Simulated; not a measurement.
SnS₂: single-point calculation

- system: SnS₂ (P-3m1, 3 atoms in the cell)
- method: independent-particle optics of PBE with spin-orbit coupling bands, plane waves, PAW

The structure was built on a prototype by a generator. The geometry comes from this level: r2scan-rvv10.

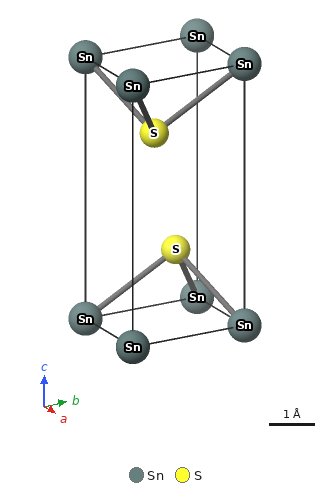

**Figure 1.** The input geometry (ball-and-stick view of the cell of the calculation, seen slightly off an axis). An atom can appear more than once, as a periodic image.

## Input
```yaml
crystal:
  lattice:
    - [3.6607548079, 0.0, 0.0]
    - [-1.8303774039, 3.1703066607, 0.0]
    - [0.0, 0.0, 5.9617808818]
  atoms:
    - { symbol: Sn, position: [0.0, 0.0, 0.0] }
    - { symbol: S, position: [0.3333333333, 0.6666666667, 0.2455905346] }
    - { symbol: S, position: [0.6666666667, 0.3333333333, 0.7544094654] }
kpoints:
  mp_grid: { grid: [6, 6, 4] }
hamiltonian:
  xc: pbe
scf:
  occupations: { method: fixed }
  n_extra_bands: 28
magnetization:
  noncollinear: true
  spin_orbit: true
output:
  optics: { e_range: [0, 13], de: 0.05, sigma: 0.1, bands: scf }
  write_density: true
  write_potential: true
  elf: true
  volumetric_format: npy
```

Run on 4 threads of Arm Neoverse V2, 24 GiB of memory available, shared host.

Launch command:
```bash
dft run input.yaml --threads 4 --pin off --max-ram 3686MiB --backend cpu --events-out ev --progress --plain --runs-dir out
```

## Log
```
scf.n_extra_bands = 28 over 26 filled bands (N_el = 26.0): the run solves 54 bands
Engine: dft, aarch64-unknown-linux-gnu
Pseudopotentials: kind: paw_fr
Pseudopotential: Sn, paw_fr, valence charge 14, recommended cutoff 420 eV (normal), Sn.paw#standard-fr
Pseudopotential: S, paw_fr, valence charge 6, recommended cutoff 420 eV (normal), S.paw#standard-fr
Functional definition: PBE
  parameter kappa = 0.804
  parameter beta = 0.06672455060314922
  exchange = pbe_x(kappa = kappa, mu = beta*pi^2/3)
  correlation = pbe_c(beta = beta)
non-collinear run that drives no moment, with spin-orbit: no starting moment large enough to seed its density (crystal.atoms[].spin), no starting occupations that ask for one, no magnetisation constraint and no magnetic field, so the semilocal B_xc is pinned to zero
Crystal: 3 atoms, lattice volume = 69.191 Å³
Basis set: ecut = 420 eV, 1327 PW (Γ)
Bands: 54, of which v1, the nominal top of the filled ones, is band 26 counted from 1 (25 counted from 0)
Symmetry: 12 space group operations + 12 with time reversal
Magnetic group: BNS 164.86 (UNI 1316), of the structure as read, at distance tolerance 4.1e-5 Å
k-points: 24 of 144
Projection manifold: j_resolved (fully-relativistic pseudo-atomic orbitals)
Non-local potential: Sn, projectors of the file, l = 0: 2, l = 1: 4, l = 2: 4, l = 3: 4
Non-local potential: S, projectors of the file, l = 0: 2, l = 1: 4, l = 2: 4
PAW form: soft (Blöchl's): semilocal exchange-correlation on the pseudo side does not see the compensation charge
PAW one-centre angular grid: Sn, 590 points (default); XC on 64 Gauss nodes
PAW one-centre angular grid: S, 110 points (default); XC on 64 Gauss nodes
Initial density: superposition of atomic densities (chi_scale 0.1, normalization cell, long waves kept (reshape's long-wave potential 0.08 eV rms))
Initial wavefunctions: pseudopotential atomic-orbital guess
Functional: x = pbe(κ = 0.804, μ = 0.2195149727645171), c = pbe(β = 0.06672455060314922)
SCF iter   1: F=—  HF=-7831.798901 eV  |F-HF|=—  |Δ(HF+E_count)|=         —  Δρ=3.56e-2  dr2=9.04e-1  dr2_m=0.00e0 (ungated)  ethr=3.10e-3  |M|=0.00e0 ∫|m|=0.00e0 μB  |m|>n=0.0e0 m-floor=0.0e0 τ_xc=0.0e0  β_m=0.30  ⟨swp⟩=4.2  Hψ=2398  notcnv=0  defer=568
preconditioner: auto → Resta (q_TF=auto, 2.318 Å⁻¹)  ε∞=2.1  [insulator: Δε(μ)=1.622 eV  Ē_g=21.622 eV  n_scr=22 (ndim 8)  ℏωp=22.8 eV  f_vac=0.010  ε∞_Penn≈2.1]
spin=Noncollinear: Resta preconditioning applied to the charge; magnetization (m_x, m_y, m_z) channels mix plain (no charge-response kernel on spin).
SCF iter   2: F=—  HF=-7831.644333 eV  |F-HF|=—  |Δ(HF+E_count)|=   1.55e-1  Δρ=2.43e-2  dr2=3.61e-1  dr2_m=0.00e0 (ungated)  ethr=3.10e-3  |M|=0.00e0 ∫|m|=0.00e0 μB  |m|>n=0.0e0 m-floor=0.0e0 τ_xc=0.0e0  β_m=0.57  ⟨swp⟩=1.0  Hψ=768  notcnv=0  defer=530
SCF iter   3: F=—  HF=-7831.571052 eV  |F-HF|=—  |Δ(HF+E_count)|=   7.33e-2  Δρ=4.40e-3  dr2=8.52e-3  dr2_m=0.00e0 (ungated)  ethr=1.39e-3  |M|=0.00e0 ∫|m|=0.00e0 μB  |m|>n=0.0e0 m-floor=0.0e0 τ_xc=0.0e0  β_m=0.74  ⟨swp⟩=2.1  Hψ=567  notcnv=0  defer=576
SCF iter   4: F=—  HF=-7831.572840 eV  |F-HF|=—  |Δ(HF+E_count)|=   1.79e-3  Δρ=7.54e-4  dr2=4.89e-4  dr2_m=0.00e0 (ungated)  ethr=3.28e-5  |M|=0.00e0 ∫|m|=0.00e0 μB  |m|>n=0.0e0 m-floor=0.0e0 τ_xc=0.0e0  β_m=0.73  ⟨swp⟩=2.6  Hψ=714  notcnv=0  defer=576
SCF iter   5: F=—  HF=-7831.572842 eV  |F-HF|=—  |Δ(HF+E_count)|=   1.92e-6  Δρ=2.26e-4  dr2=3.37e-5  dr2_m=0.00e0 (ungated)  ethr=1.88e-6  |M|=0.00e0 ∫|m|=0.00e0 μB  |m|>n=0.0e0 m-floor=0.0e0 τ_xc=0.0e0  β_m=0.82  ⟨swp⟩=2.3  Hψ=744  notcnv=0  defer=576
SCF iter   6: F=—  HF=-7831.572903 eV  |F-HF|=—  |Δ(HF+E_count)|=   6.13e-5  Δρ=5.26e-5  dr2=2.16e-6  dr2_m=0.00e0 (ungated)  ethr=1.29e-7  |M|=0.00e0 ∫|m|=0.00e0 μB  |m|>n=0.0e0 m-floor=0.0e0 τ_xc=0.0e0  β_m=0.90  ⟨swp⟩=2.0  Hψ=579  notcnv=0  defer=574
SCF iter   7: F=—  HF=-7831.572906 eV  |F-HF|=—  |Δ(HF+E_count)|=   3.32e-6  Δρ=2.16e-5  dr2=9.00e-7  dr2_m=0.00e0 (ungated)  ethr=8.29e-9  |M|=0.00e0 ∫|m|=0.00e0 μB  |m|>n=0.0e0 m-floor=0.0e0 τ_xc=0.0e0  β_m=0.77  ⟨swp⟩=2.8  Hψ=938  notcnv=0  defer=528
SCF iter   8: F=—  HF=-7831.572906 eV  |F-HF|=—  |Δ(HF+E_count)|=   6.10e-8  Δρ=4.50e-6  dr2=1.42e-8  dr2_m=0.00e0 (ungated)  ethr=3.46e-9  |M|=0.00e0 ∫|m|=0.00e0 μB  |m|>n=0.0e0 m-floor=0.0e0 τ_xc=0.0e0  β_m=0.89  ⟨swp⟩=2.0  Hψ=513  notcnv=0  defer=528
SCF iter   9: F=—  HF=-7831.572906 eV  |F-HF|=—  |Δ(HF+E_count)|=   6.02e-8  Δρ=5.88e-7  dr2=3.47e-10  dr2_m=0.00e0 (ungated)  ethr=5.47e-11  |M|=0.00e0 ∫|m|=0.00e0 μB  |m|>n=0.0e0 m-floor=0.0e0 τ_xc=0.0e0  β_m=0.94  ⟨swp⟩=2.0  Hψ=572  notcnv=0  defer=528
SCF iter  10: F=-7831.572906 eV  HF=-7831.572906 eV  |F-HF|=1.00e-11  |Δ(HF+E_count)|=   1.19e-9  Δρ=9.92e-8  dr2=9.39e-12  dr2_m=0.00e0 (ungated)  ethr=1.00e-12  |M|=0.00e0 ∫|m|=0.00e0 μB  |m|>n=0.0e0 m-floor=0.0e0 τ_xc=0.0e0  ⟨swp⟩=13.0  Hψ=4997  notcnv=0
SCF 1 converged in 10 iterations: F = -7831.572906 eV  dr2 = 9.39e-12
  greatest PAW one-centre occupation: 0.993 electrons in one spin orbital (limit 2), on the Sn atom at site 0 (counted from 0), in its partial waves of l = 2
```

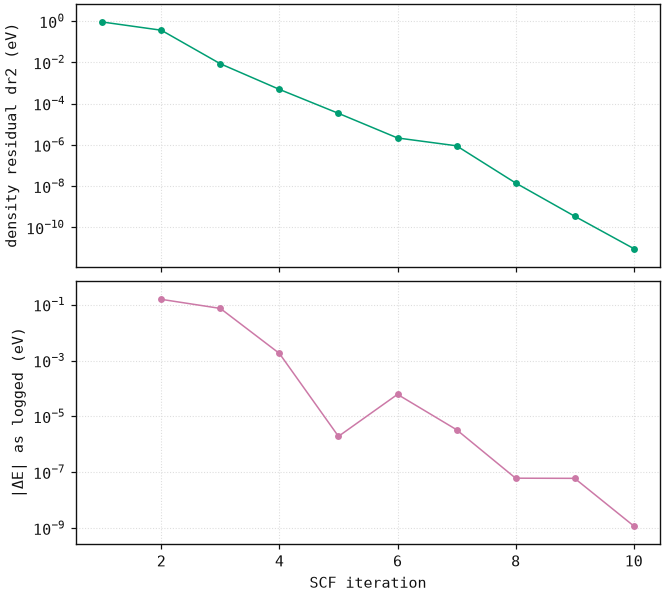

**Figure 2.** Convergence of the self-consistent field: density residual dr2 and size of the energy change against the SCF iteration. The residual falls at every step.

```
Optics k sum: 0 of 24 k-points
Optics k sum: 2 of 24 k-points
Optics k sum: 3 of 24 k-points
Optics k sum: 4 of 24 k-points
Optics k sum: 5 of 24 k-points
Optics k sum: 6 of 24 k-points
Optics k sum: 8 of 24 k-points
Optics k sum: 9 of 24 k-points
Optics k sum: 10 of 24 k-points
Optics k sum: 11 of 24 k-points
Optics k sum: 12 of 24 k-points
Optics k sum: 14 of 24 k-points
Optics k sum: 15 of 24 k-points
Optics k sum: 16 of 24 k-points
Optics k sum: 17 of 24 k-points
Optics k sum: 18 of 24 k-points
Optics k sum: 20 of 24 k-points
Optics k sum: 21 of 24 k-points
Optics k sum: 22 of 24 k-points
Optics k sum: 23 of 24 k-points
Optics k sum: 24 of 24 k-points
Optics k sum: 0 of 24 k-points
Optics k sum: 2 of 24 k-points
Optics k sum: 3 of 24 k-points
Optics k sum: 4 of 24 k-points
Optics k sum: 5 of 24 k-points
Optics k sum: 6 of 24 k-points
Optics k sum: 8 of 24 k-points
Optics k sum: 9 of 24 k-points
Optics k sum: 10 of 24 k-points
Optics k sum: 11 of 24 k-points
Optics k sum: 12 of 24 k-points
Optics k sum: 14 of 24 k-points
Optics k sum: 15 of 24 k-points
Optics k sum: 16 of 24 k-points
Optics k sum: 17 of 24 k-points
Optics k sum: 18 of 24 k-points
Optics k sum: 20 of 24 k-points
Optics k sum: 21 of 24 k-points
Optics k sum: 22 of 24 k-points
Optics k sum: 23 of 24 k-points
Optics k sum: 24 of 24 k-points
SCF converged after 10 iterations
Magnetization: |M| = 0.0000 μB,  M = (+0.0000, +0.0000, +0.0000) μB
Absolute magnetization: 0.0000 μB (∫|m|)
  site 0: m = (+0.0000, +0.0000, +0.0000) μB, |m| = 0.0000 μB  (R = 1.06 Å)
  site 1: m = (+0.0000, +0.0000, +0.0000) μB, |m| = 0.0000 μB  (R = 1.06 Å)
  site 2: m = (+0.0000, +0.0000, +0.0000) μB, |m| = 0.0000 μB  (R = 1.06 Å)
Free energy (F): -7831.572906 eV
Harris-Foulkes:  -7831.572906 eV  (|F-HF|=1.00e-11)
Internal energy: -7831.572906 eV  (E = F + TS)
E sigma→0 (E₀):  -7831.572906 eV
Fermi energy:    6.240394 eV
--- Per-component energies (eV) ---
  E_band       = -124.821496
  E_kinetic    = 401.255330
  E_local      = -1634.999552  (includes V_loc(G=0)·N_el)
  E_nonlocal   = 27.261629
  E_hartree    = 862.976623
  E_xc         = -575.154788
  E_vxc        = -269.086862  (∫ρ·V_xc dr)
  E_paw        = -5345.609584  (= ΣΔE_a)
  E_vpaw       = -375.205348  (= ΣTr[D̂ρ^β])
  E_aug_tail   = 0.000002  (compensation charges beyond the density's cutoff)
  E_ewald      = -1567.302567
  E_smearing   = -0.000000  (= −TS)
  E_closure    = 0.000000  (closes the sum)
  Σ components = -7831.572906   (vs F -7831.572906, Δ=0.00e0)
--- Band table (eV; the first three rows and the last of 24) ---
  k-point 0: bands = ["-15.2453", "-15.2453", "-15.2183", "-15.2183", "-14.2306", "-14.2306", "-14.1866", "-14.1866", "-14.1797", "-14.1797", "-7.4852", "-7.4852", "-5.4659", "-5.4659", "0.7550", "0.7550", "5.5192", "5.5192", "5.6768", "5.6768", "5.8805", "5.8805", "5.9255", "5.9255", "6.2404", "6.2404", "8.1818", "8.1818", "9.8582", "9.8582", "11.4618", "11.4618", "11.8465", "11.8465", "15.1079", "15.1079", "15.6929", "15.6929", "15.7070", "15.7070", "16.7284", "16.7284", "17.4686", "17.4686", "17.4825", "17.4825", "17.8549", "17.8549", "18.3510", "18.3510", "18.4173", "18.4173", "19.8485", "19.8485"]
  k-point 1: bands = ["-15.2453", "-15.2453", "-15.2182", "-15.2182", "-14.2306", "-14.2306", "-14.1867", "-14.1867", "-14.1797", "-14.1797", "-7.4182", "-7.4182", "-5.6188", "-5.6188", "1.1683", "1.1683", "5.2814", "5.2814", "5.5152", "5.5152", "5.6338", "5.6338", "5.9413", "5.9413", "5.9883", "5.9883", "8.8245", "8.8245", "9.8896", "9.8896", "11.3544", "11.3544", "11.7312", "11.7312", "15.1962", "15.1962", "15.4228", "15.4228", "15.4368", "15.4368", "16.1064", "16.1064", "18.0063", "18.0063", "18.0212", "18.0212", "18.3058", "18.3058", "18.8988", "18.8988", "19.0362", "19.0362", "19.0597", "19.0597"]
  k-point 2: bands = ["-15.2453", "-15.2453", "-15.2182", "-15.2182", "-14.2306", "-14.2306", "-14.1867", "-14.1867", "-14.1796", "-14.1796", "-7.3414", "-7.3414", "-5.7766", "-5.7766", "1.7055", "1.7055", "4.4607", "4.4607", "5.4647", "5.4647", "5.6024", "5.6024", "5.9942", "5.9942", "6.0396", "6.0396", "9.2635", "9.2635", "9.9133", "9.9133", "11.2539", "11.2539", "11.6228", "11.6228", "15.1430", "15.1430", "15.2098", "15.2098", "15.2281", "15.2281", "15.8674", "15.8674", "18.4452", "18.4452", "18.8309", "18.8309", "18.8941", "18.8941", "18.9088", "18.9088", "19.4287", "19.4287", "19.4643", "19.4643"]
  k-point 23: bands = ["-15.2338", "-15.2338", "-15.2287", "-15.2287", "-14.2239", "-14.2239", "-14.2140", "-14.2140", "-14.1551", "-14.1551", "-5.0360", "-5.0360", "-5.0181", "-5.0181", "-0.8155", "-0.8155", "2.2218", "2.2218", "2.3067", "2.3067", "2.7624", "2.7624", "5.8908", "5.8908", "5.9068", "5.9068", "9.2880", "9.2880", "11.5925", "11.5925", "11.7987", "11.7987", "13.3953", "13.3953", "14.8750", "14.8750", "15.7206", "15.7206", "15.8179", "15.8179", "15.8211", "15.8211", "17.9221", "17.9221", "18.0414", "18.0414", "21.9450", "21.9450", "22.0396", "22.0396", "23.8379", "23.8379", "23.8504", "23.8504"]
```

## File v_z.tsv
```
# z_ang	v_es[eV]	v_tot[eV]	b_x[eV]	b_y[eV]	b_z[eV]
# format = dft-planar-average/11
# xc	pbe
# density_cutoff_ev	1680
# datasets	Sn=:simpson_from_first_knot:soft	S=:simpson_from_first_knot:soft
# lattice	3.660754808	-0.000000000	0.000000000
# lattice	-1.830377404	3.170306661	0.000000000
# lattice	0.000000000	0.000000000	5.961780882
# sites	3
# site	50	0.000000000	0.000000000	0.000000000
# site	16	0.000000000	2.113537774	1.464156954
# site	16	1.830377404	1.056768887	4.497623928
0.000000	5.311783e0	-7.771258e0	0.000000e0	0.000000e0	0.000000e0
0.149045	4.921095e0	-8.005443e0	0.000000e0	0.000000e0	0.000000e0
0.298089	3.948105e0	-8.551553e0	0.000000e0	0.000000e0	0.000000e0
0.447134	2.870003e0	-9.081938e0	0.000000e0	0.000000e0	0.000000e0
0.596178	2.084754e0	-9.363019e0	0.000000e0	0.000000e0	0.000000e0
0.745223	1.593248e0	-9.524677e0	0.000000e0	0.000000e0	0.000000e0
0.894267	1.293655e0	-9.682134e0	0.000000e0	0.000000e0	0.000000e0
1.043312	1.174821e0	-9.820655e0	0.000000e0	0.000000e0	0.000000e0
1.192356	1.208770e0	-9.900833e0	0.000000e0	0.000000e0	0.000000e0
1.341401	1.435519e0	-9.699924e0	0.000000e0	0.000000e0	0.000000e0
1.490445	1.852368e0	-9.084452e0	0.000000e0	0.000000e0	0.000000e0
1.639490	2.483228e0	-7.991101e0	0.000000e0	0.000000e0	0.000000e0
1.788534	3.487920e0	-6.324651e0	0.000000e0	0.000000e0	0.000000e0
1.937579	5.080976e0	-4.008415e0	0.000000e0	0.000000e0	0.000000e0
2.086623	7.170899e0	-1.204017e0	0.000000e0	0.000000e0	0.000000e0
2.235668	9.173538e0	1.563644e0	0.000000e0	0.000000e0	0.000000e0
2.384712	1.056530e1	3.736807e0	0.000000e0	0.000000e0	0.000000e0
2.533757	1.137875e1	5.278923e0	0.000000e0	0.000000e0	0.000000e0
2.682801	1.185862e1	6.375668e0	0.000000e0	0.000000e0	0.000000e0
2.831846	1.210925e1	7.025081e0	0.000000e0	0.000000e0	0.000000e0
2.980890	1.218855e1	7.238879e0	0.000000e0	0.000000e0	0.000000e0
3.129935	1.210925e1	7.025081e0	0.000000e0	0.000000e0	0.000000e0
3.278979	1.185862e1	6.375668e0	0.000000e0	0.000000e0	0.000000e0
3.428024	1.137875e1	5.278923e0	0.000000e0	0.000000e0	0.000000e0
3.577069	1.056530e1	3.736807e0	0.000000e0	0.000000e0	0.000000e0
3.726113	9.173538e0	1.563644e0	0.000000e0	0.000000e0	0.000000e0
3.875158	7.170899e0	-1.204017e0	0.000000e0	0.000000e0	0.000000e0
4.024202	5.080976e0	-4.008415e0	0.000000e0	0.000000e0	0.000000e0
4.173247	3.487920e0	-6.324651e0	0.000000e0	0.000000e0	0.000000e0
4.322291	2.483228e0	-7.991101e0	0.000000e0	0.000000e0	0.000000e0
4.471336	1.852368e0	-9.084452e0	0.000000e0	0.000000e0	0.000000e0
4.620380	1.435519e0	-9.699924e0	0.000000e0	0.000000e0	0.000000e0
4.769425	1.208770e0	-9.900833e0	0.000000e0	0.000000e0	0.000000e0
4.918469	1.174821e0	-9.820655e0	0.000000e0	0.000000e0	0.000000e0
5.067514	1.293655e0	-9.682134e0	0.000000e0	0.000000e0	0.000000e0
5.216558	1.593248e0	-9.524677e0	0.000000e0	0.000000e0	0.000000e0
5.365603	2.084754e0	-9.363019e0	0.000000e0	0.000000e0	0.000000e0
5.514647	2.870003e0	-9.081938e0	0.000000e0	0.000000e0	0.000000e0
5.663692	3.948105e0	-8.551553e0	0.000000e0	0.000000e0	0.000000e0
5.812736	4.921095e0	-8.005443e0	0.000000e0	0.000000e0	0.000000e0
```

## Key numbers

- outcome: converged
- space group (tolerance 0.01 Å): P-3m1 (164)
- electrons treated: 26
- free energy: −7831.5729 eV
- Fermi energy: 6.240 eV
- gap on the k-point mesh: 1.49 eV
- net moment of the cell: 0.00 μB
- integrated absolute moment: 0.00 μB
- wall time: 3 min (CPU time 7 min)
- peak memory: 0.94 GiB
